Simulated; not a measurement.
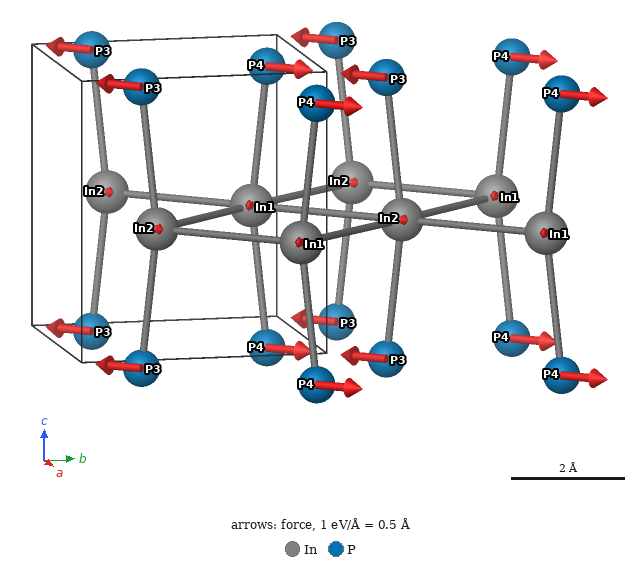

Starting geometry of a crystal of InP (a generated structure, set up in Cmmm) (coarse preliminary run) with the computed forces as red arrows. Style: ball-and-stick. Shown: the cell of the calculation, repeated 2 × 2 × 1 with one cell outlined, slightly off an axis.

These are results of DFT PBE, scalar-relativistic, plane waves, PAW, not measurements. (plane-wave cutoff 420 eV; k-point mesh 4 × 4 × 4; occupations gaussian; smearing width 0.1 eV; no spin polarisation; cell and atoms relaxed; force threshold 0.04 eV/Å; at most 70 steps)

**Is this structure relaxed? If not, where do the atoms go?**

It isn't relaxed: the largest force vector, on P atoms, is 1.95 eV/Å. The atoms end up moving mostly along the starting forces (cosine between the two patterns 0.98). The largest moves relative to the cell, 0.18 Å, are those of P3 and P4. P3 goes along [−1 −1 0]. By element the largest moves are P 0.18 Å, In 0.01 Å. The volume changes by −4.7 %, with a = b 4.496 → 4.161 Å (−7.4 %), c 5.061 → 5.631 Å (+11.3 %), γ 93.0° → 87.2°. Among the contacts that change: P3–P4 2.511 → 2.093 Å, In1–In2 3.262 → 2.870 Å, In1–P4 2.551 → 2.855 Å, In1–In2 (another image) 3.153 → 3.045 Å. Bond angles that change, for instance: P4–In1–P4 165.5° → 160.8°, In1–P4–In1 165.5° → 160.8°, In2–In1–P4 82.8° → 80.4°. The space group stays Cmmm (No. 65). After 9 accepted moves (11 points after the start) the energy has fallen by 273 meV per atom. Largest force component: 1.9 eV/Å at the start, 0.012 eV/Å at the end. Pressure: −0.89 GPa at the start and 0.02 GPa at the end. The line search rejected the trial step at point 2 of the run, counted from 0. At 1 point the geometry stayed and the basis and grid were re-selected for the new cell (energy shift of 0.3 meV per atom at most each time). Cost: 34 s on 1 thread of AMD EPYC 7R43 64-Core Processor (Zen 3), on a shared host, peak memory 0.42 GiB.
